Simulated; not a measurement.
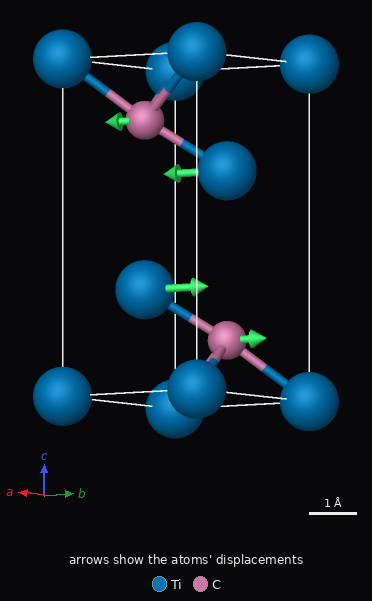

The lowest optical mode of solid Ti3C2 (a generated structure), space group P-3m1 (No. 164), at the zone centre. The green arrows are the displacements of the atoms (eigenvector over the root of the mass), of arbitrary overall length and sign. The picture is a ball-and-stick view of the cell of the calculation, seen from a free direction.

Computed with DFT PBE, scalar-relativistic, plane waves, PAW. (plane-wave cutoff 420 eV; k-point mesh 12 × 12 × 6; occupations fermi dirac; smearing width 0.15 eV; no spin polarisation)

The frequencies depend somewhat on the k-mesh and the smearing.

> Is the structure stable against all modes at this point?

Yes: this softest mode has a real frequency, and so have all others here. That speaks for this wave vector alone: the rest of the zone isn't judged here. This is the E_g mode (doubly degenerate; one member of the set is drawn) at 166 cm⁻¹, the lowest optical level, Raman-active by symmetry. The Ti (1a) atoms stay at rest; atoms of one kind move against one another, with no net shift of any sublattice; the kinetic energy is shared as Ti 92 %, C 8 %.

The PBE phonon run behind this took 41 min of wall time on one thread of Intel Xeon Platinum 8259CL (Skylake/Cascade Lake), with a peak memory of 1.9 GiB. Launch command: `dft run input.yaml --threads 1 --pin off --max-ram 2560MiB --backend cpu --events-out ev --progress --plain --runs-dir out`. The host was shared, so the time is rough. The program was a development build.
